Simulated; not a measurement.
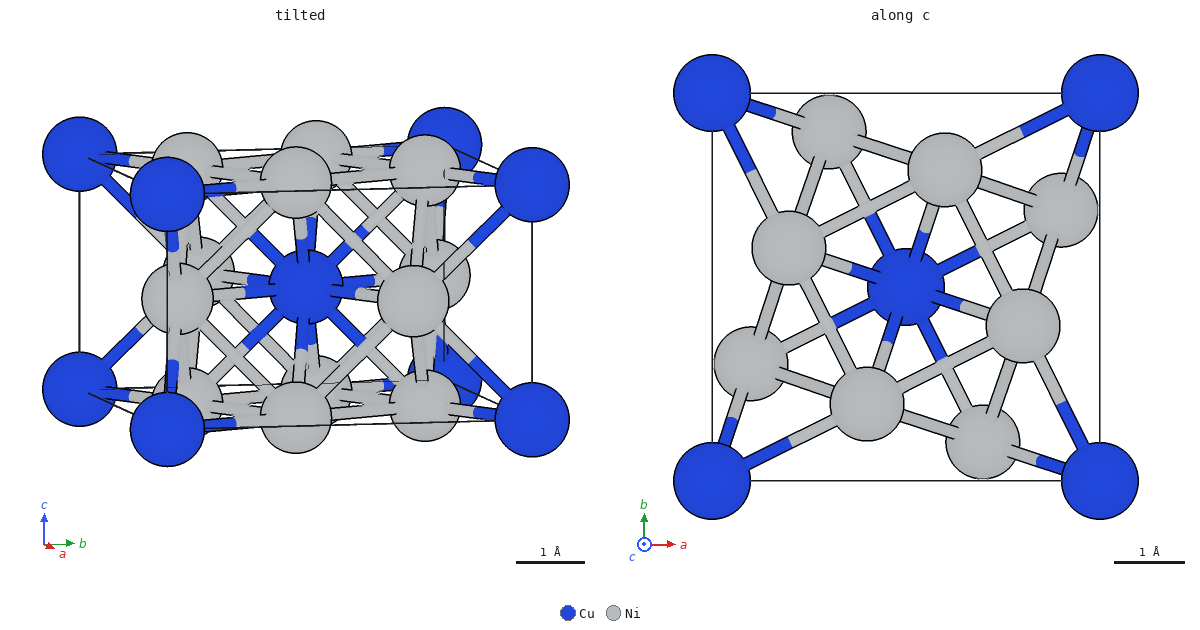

We look at a ball-and-stick model of the crystal slightly off an axis and along the c axis. The parallelepiped is the conventional unit cell. Cell: a = 5.59 Å, b = 5.59 Å, c = 3.53 Å, α = 90.00°, β = 90.00°, γ = 90.00°.

It goes back to a structure type filled with these elements by a generator (whether the compound takes this form wasn't checked). Earlier steps of the study may have refined or changed the cell and positions. An electronic-structure calculation with the program was run on it.

Question: Give a description of the structure.

Answer: Chemical formula CuNi4. The lattice is body-centred tetragonal and the space group I4/m (No. 87). With Z = 2, the cell contains 2 Cu, 8 Ni. Each Cu atom is coordinated by twelve Ni in a cuboctahedral arrangement at about 2.5 Å. The neighbours of Ni are nine Ni and three Cu in a cuboctahedral arrangement (about 2.5 Å to Ni, 2.5 Å to Cu). The bonds build a three-dimensional framework.

The numbers come from DFT PBE, scalar-relativistic, plane waves, PAW, using a basis cut at 420 eV, k-points about 0.18 Å⁻¹ apart, Gaussian smearing of 0.1 eV, no spin polarisation (a spin-restricted run, not always the ground state).

Question: Classify it as metallic or gapped, with the value.

Answer: No gap: in this calculation bands cross the Fermi level.

Question: What are the atomic charges by Bader's partition?

Answer: Cu +0.03 e; Ni -0.01 e.

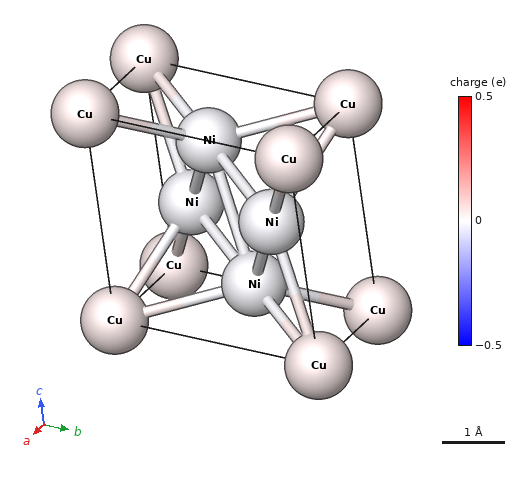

The atoms coloured by those charges. The run's cell of 5 atoms is drawn in a reduced setting, so axes and origin can differ from the first picture.

Question: Does the calculation find this structure at rest?

Answer: Yes. All forces vanish to within 0.01 eV/Å. The pressure is 0.0 GPa, close to zero.

The PBE single point behind this (5 atoms in its input) took 62 s on 4 threads of Intel Xeon at 2.7 GHz, with a peak memory of 1.2 GiB. The command was `dft run input.yaml --threads 4 --pin off --max-ram 8192MiB --backend cpu --events-out ev --progress --plain --runs-dir out`. The host was shared with other jobs. The program was a development build.
